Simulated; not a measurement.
System: wurtzite AgI, space group P6_3mc (No. 186), 4 atoms in the cell, relaxed with r2SCAN.

Space group P6_3mc (No. 186). a = 4.651 Å, b = 4.651 Å, c = 7.599 Å, α = 90.00°, β = 90.00°, γ = 120.00°
| atom | site | symmetry | x | y | z |
| --- | --- | --- | --- | --- | --- |
| Ag | 2b | 3m. | 0.3333 | 0.6667 | 0.0000 |
| I | 2b | 3m. | 0.3333 | 0.6667 | 0.3750 |

Level of theory: PBE, built-in PAW set, no spin polarisation, no spin-orbit coupling, 6×6×4 k mesh, 420 eV cutoff, Fermi-Dirac smearing of 0.02 eV.

What will the band structure look like? The path is Γ–M–K–Γ–A–L–H–A|L–M|H–K.

The bands leave a gap. The gap along this path is 1.37 eV and direct: both edges lie at Γ. Two bands meet at the valence-band top at Γ: it is doubly degenerate (spin aside). The next level lies only 0.06 eV lower. The top valence band spans 1.3 eV and the lowest conduction band 3.1 eV. The direct gaps are 3.99 eV at M, 2.99 eV at A and 4.44 eV at L.

Spin-orbit coupling is left out, which matters for I. LDA, GGA and most meta-GGA functionals understate gaps.

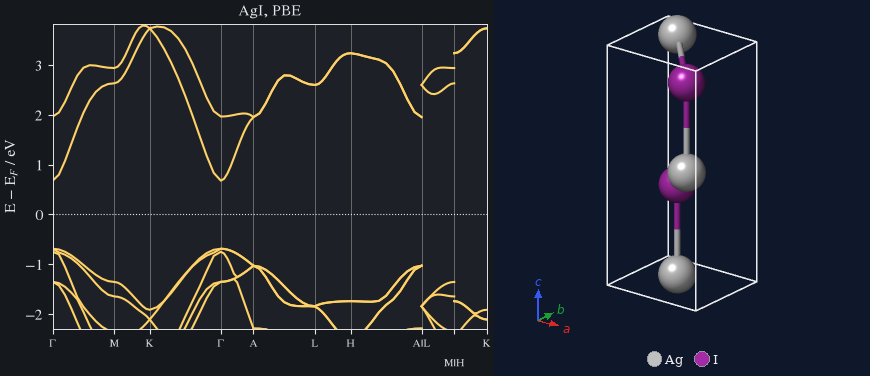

Band structure, beside the structure. Energies are counted from the Fermi level.

Time and hardware: the PBE band structure behind this (4 atoms in its input) took 24 s on 2 threads of Arm Neoverse V1, with a peak memory of 0.58 GiB. Launch command: `dft run input.yaml --threads 2 --pin off --max-ram 2211MiB --backend cpu --events-out ev --progress --plain --runs-dir out`. The host was shared, and the program was a development build.
